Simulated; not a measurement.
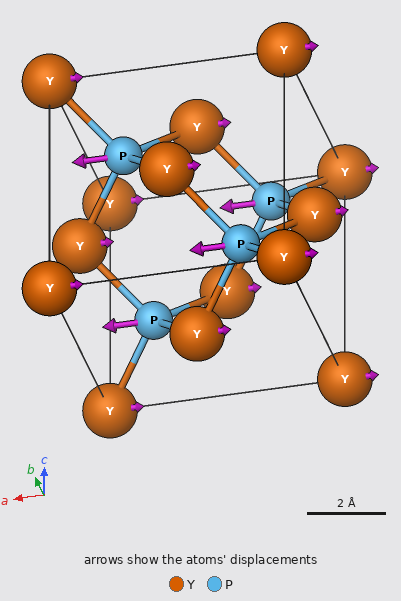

The lowest optical mode of solid YP (a generated structure) at a fixed volume, space group F-43m (No. 216), at the zone centre. Displacements are drawn as purple arrows; their common scale and sign are arbitrary. The picture is a ball-and-stick view of the conventional cell (4 times the calculation's cell), seen from a free direction. Lengths and directions refer to the drawn axes.

Computed with DFT PBEsol, spin-orbit coupling, plane waves, PAW. Settings: plane-wave cutoff 420 eV; k-point mesh 8 × 8 × 8; occupations fixed; spin-orbit.

Frequencies are those without the non-analytic (LO–TO) term.

> Is the structure stable against all modes at this point?

Yes: this softest mode has a real frequency, and so have all others here. That speaks for this wave vector alone: the rest of the zone isn't judged here. This is the T₂ mode (triply degenerate; one member of the set is drawn) at 281 cm⁻¹, the only optical level, infrared- and Raman-active by symmetry. The P sublattice moves against the Y sublattice, along a; the kinetic energy is shared as P 74 %, Y 26 %. Its infrared intensity is 25 (D/Å)²/amu for the set. The value is the transverse one; the longitudinal partner lies at 345 cm⁻¹.

Run time: the PBEsol phonon run with spin-orbit coupling behind this took 11 min on one thread of Intel Xeon at 2.5 GHz (Skylake/Cascade Lake), with a peak memory of 1.2 GiB. Launch command: `dft run input.yaml --threads 1 --pin off --max-ram 2560MiB --backend cpu --events-out ev --progress --plain --runs-dir out`. The host was shared with other jobs. The program was a development build.
